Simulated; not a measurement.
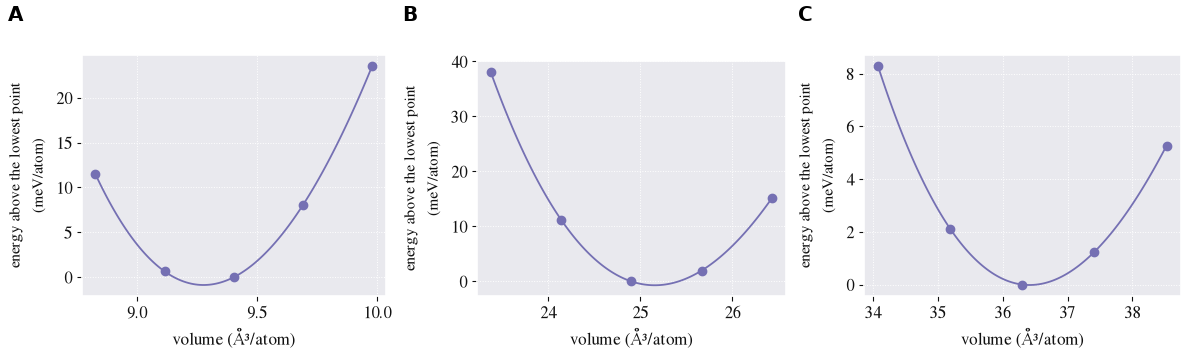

Each panel shows the energy above the lowest point against volume for one of these solids: CsCl, Pm-3m (No. 221); LaS, Fm-3m (No. 225); MgO, Fm-3m (No. 225).

How it was computed, with a development build: equation of state of a cubic crystal from periodic Kohn-Sham density functional theory without spin, third-order Birch-Murnaghan fit to the free energies; pressure corrected for the finite basis. Level: HSE06.

Which panel belongs to which solid?

Answer. A is MgO (energy above the lowest point from 0.0 meV/atom to 23.5 meV/atom, V0 9.278 Å³/atom, B0 167 GPa); B is LaS (energy above the lowest point from 0.0 meV/atom to 38.1 meV/atom, V0 25.16 Å³/atom, B0 86.6 GPa); C is CsCl (energy above the lowest point from 0.00 meV/atom to 8.29 meV/atom, V0 36.41 Å³/atom, B0 15.5 GPa).

For LaS, limits of the calculation: coarse k-mesh, values are not converged in k.

For MgO, limits of the calculation: modest k-mesh, values are not fully converged in k.
